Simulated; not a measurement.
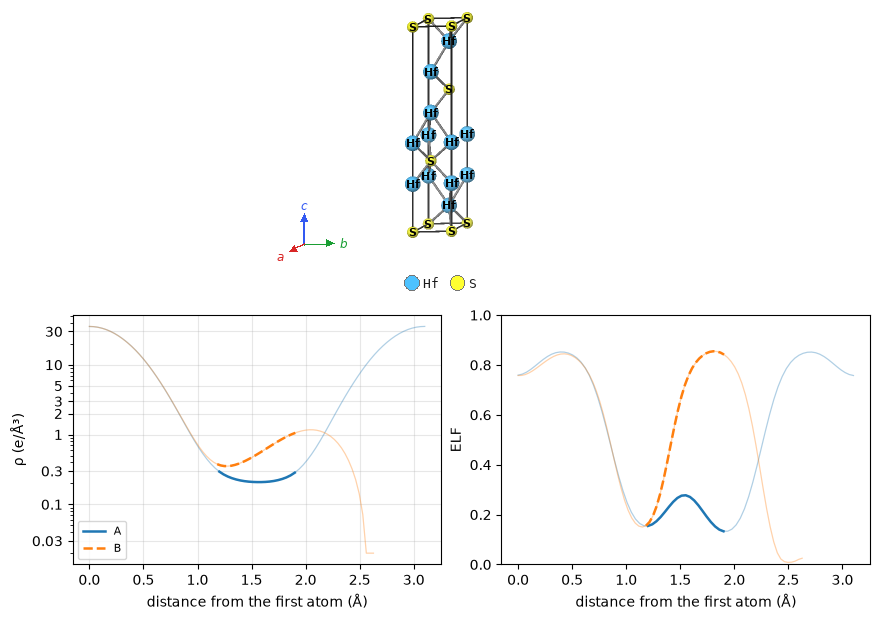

Hf2S. Valence charge density (pseudo) and electron localisation function along straight lines between neighbouring atoms. Thin, pale parts lie inside the atomic spheres. The structure is drawn too.

Space group R3m; a generated structure, not necessarily the stable one.

These are results of DFT PBE, scalar-relativistic, plane waves, PAW, not measurements.

Core electrons are frozen (PAW), and the valence fields are smoothed inside the atomic spheres.

```
Hf S
1.0
     3.34194    0.00000    0.00000
    -1.67097    2.89420    0.00000
     0.00000    0.00000   18.08274
Hf S
6 3
Cartesian
  0.0000 1.9295 1.8047
  0.0000 0.0000 7.8322
  1.6710 0.9647 13.8597
  0.0000 0.0000 4.2330
  1.6710 0.9647 10.2607
  0.0000 1.9295 16.2882
  1.6710 0.9647 6.0163
  0.0000 1.9295 12.0438
  0.0000 0.0000 18.0715
```

Q: Which curve belongs to which contact (Hf–Hf and Hf–S)? The first atom named is at distance zero.

A: Curve A: Hf–Hf (3.10 Å): ρ at the midpoint is about 0.21 e/Å³; the ELF is about 0.30 at the midpoint (no localised pair shows between them). Curve B: Hf–S (2.63 Å): ρ at the midpoint is about 0.36 e/Å³; the ELF peaks at about 0.85 in the valence shell of S, 0.8 Å from its nucleus, and is about 0.30 at the midpoint; no shared electron pair shows on this line.

The PBE cell relaxation behind this (3 atoms in its input) took 4 min of wall time on one thread of Arm Neoverse V1, with a peak memory of 0.61 GiB. Command: `dft run input.yaml --threads 1 --pin off --max-ram 2560MiB --backend cpu --events-out ev --progress --plain --runs-dir out`. The host was shared, and the program was a development build.
